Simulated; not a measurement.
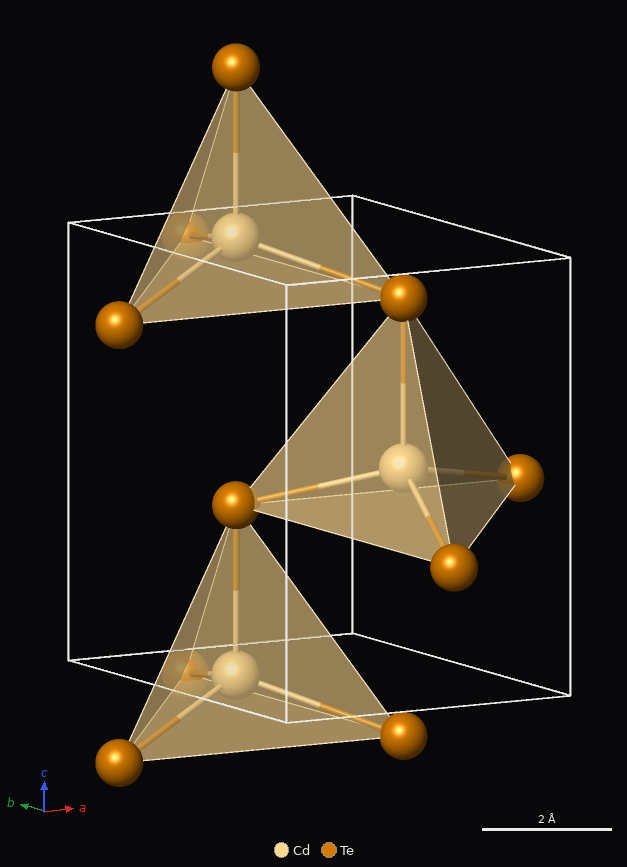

Polyhedral representation of a periodic structure, projected from a general direction. The wireframe shows the simulation cell. Some atoms of the next cells are drawn as well.

The calculation's input:
```yaml
crystal:
  lattice:
    - [4.6341083854, 0.0, 0.0]
    - [-2.3170541927, 4.0132555857, 0.0]
    - [0.0, 0.0, 7.1716801147]
  atoms:
    - { symbol: Cd, position: [0.3333333333, 0.6666666667, -0.006502207] }
    - { symbol: Cd, position: [0.6666666667, 0.3333333333, 0.493497793] }
    - { symbol: Te, position: [0.3333333333, 0.6666666667, 0.381502207] }
    - { symbol: Te, position: [0.6666666667, 0.3333333333, 0.881502207] }
kpoints:
  mp_grid: { grid: [6, 6, 4] }
  band_path:
    path:
      - [0.0, 0.0, 0.0]
      - [0.5, 0.0, 0.0]
      - [0.3333333333, 0.3333333333, 0.0]
      - [0.0, 0.0, 0.5]
      - [0.5, 0.0, 0.5]
      - [0.3333333333, 0.3333333333, 0.5]
    npoints: 1
hamiltonian:
  xc: pbe
scf:
  occupations: { method: fermi_dirac, width: 0.02 }
  n_extra_bands: 5
output:
  forces: true
  stress: true
  eigenvalues: true
```
Run as:
```sh
dft run input.yaml --threads 4 --pin off --max-ram 3686MiB --backend cpu --events-out ev --progress --plain --runs-dir out
```

Method used: unnamed code, DFT, PBE, plane waves, PAW. It ran with a cutoff energy of 420 eV, a 6×6×4 k-point mesh, Fermi-Dirac smearing of 0.02 eV, no spin polarisation.

What is the electronic character?

Answer. A semiconductor at this level, with a gap of 0.80 eV, direct.

What pressure does the cell stand under at this volume?

Answer. The computed pressure is 3.6 GPa (compressed: it would expand). The stress isn't hydrostatic: its largest component is 5.0 GPa in size.

Starting structure: a structure type filled with these elements by a generator (whether the compound takes this form wasn't checked). The cell was then strained or its atoms displaced on purpose. It went into a calculation with the program.

The PBE single point behind this (4 atoms in its input) took 2.9 s on 4 threads (processor not recorded). The program was a development build.
